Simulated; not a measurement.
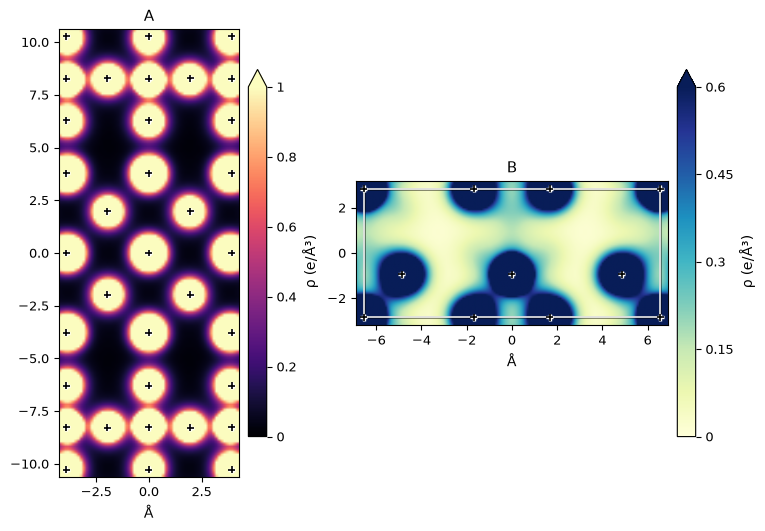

The valence electron density of 2 systems, each on a plane through atoms (crosses mark nuclei in the plane).

These are results of DFT, PBE, plane-wave PAW, default files, scalar-relativistic, not measurements.

System 1: Sr3Ti2O7, the (100) plane of the conventional cell. Space group I4/mmm; computed without spin polarisation.

```cif
data_structure
_symmetry_space_group_name_H-M 'P 1'
_symmetry_Int_Tables_number 1
_cell_length_a 3.9248
_cell_length_b 3.9248
_cell_length_c 20.5351
_cell_angle_alpha 90.000
_cell_angle_beta 90.000
_cell_angle_gamma 90.000
_cell_volume 316.33
loop_
_atom_site_label
_atom_site_type_symbol
_atom_site_fract_x
_atom_site_fract_y
_atom_site_fract_z
_atom_site_occupancy
Sr1 Sr 0.50000 0.50000 0.00000 1
Sr2 Sr 0.00000 0.00000 0.50000 1
Sr3 Sr 0.00000 0.00000 0.31564 1
Sr4 Sr 0.50000 0.50000 0.81564 1
Sr5 Sr 0.50000 0.50000 0.18436 1
Sr6 Sr 0.00000 0.00000 0.68436 1
Ti1 Ti 0.00000 0.00000 0.09770 1
Ti2 Ti 0.50000 0.50000 0.59770 1
Ti3 Ti 0.50000 0.50000 0.40230 1
Ti4 Ti 0.00000 0.00000 0.90230 1
O1 O 0.00000 0.00000 0.00000 1
O2 O 0.50000 0.50000 0.50000 1
O3 O 0.00000 0.00000 0.19361 1
O4 O 0.50000 0.50000 0.69361 1
O5 O 0.50000 0.50000 0.30639 1
O6 O 0.00000 0.00000 0.80639 1
O7 O 0.00000 0.50000 0.09630 1
O8 O 0.50000 0.00000 0.59630 1
O9 O 0.50000 0.00000 0.09630 1
O10 O 0.00000 0.50000 0.59630 1
O11 O 0.50000 0.00000 0.40370 1
O12 O 0.00000 0.50000 0.90370 1
O13 O 0.00000 0.50000 0.40370 1
O14 O 0.50000 0.00000 0.90370 1
```

System 2: WSe2, the (110) plane of the conventional cell. Space group P6₃/mmc; computed pressure about 3 GPa in this cell; the program warned that a starting moment wasn't kept; spin-polarised, but the moments vanished.

Which map belongs to which system?

Panel A is system 1, Sr3Ti2O7: the plane holds Sr, Ti and O. Ti–O (1.97 Å): ρ is about 0.71 e/Å³ halfway. Panel B is system 2, WSe2: the plane holds W and Se. W–Se (2.54 Å): the density is about 0.55 e/Å³ at the midpoint.

Timing: of two timed runs behind this (inputs of 6 to 12 atoms), the shorter took 97 s of wall time and the longer 2.2 min, on 1 to 4 threads of Arm Neoverse V1 or Intel Xeon 6975P-C (Granite Rapids). Launch command of the longer: `dft run input.yaml --threads 1 --pin off --max-ram 3072MiB --backend cpu --events-out ev --progress --plain --runs-dir out`. The hosts were shared with other jobs. The program was a development build.
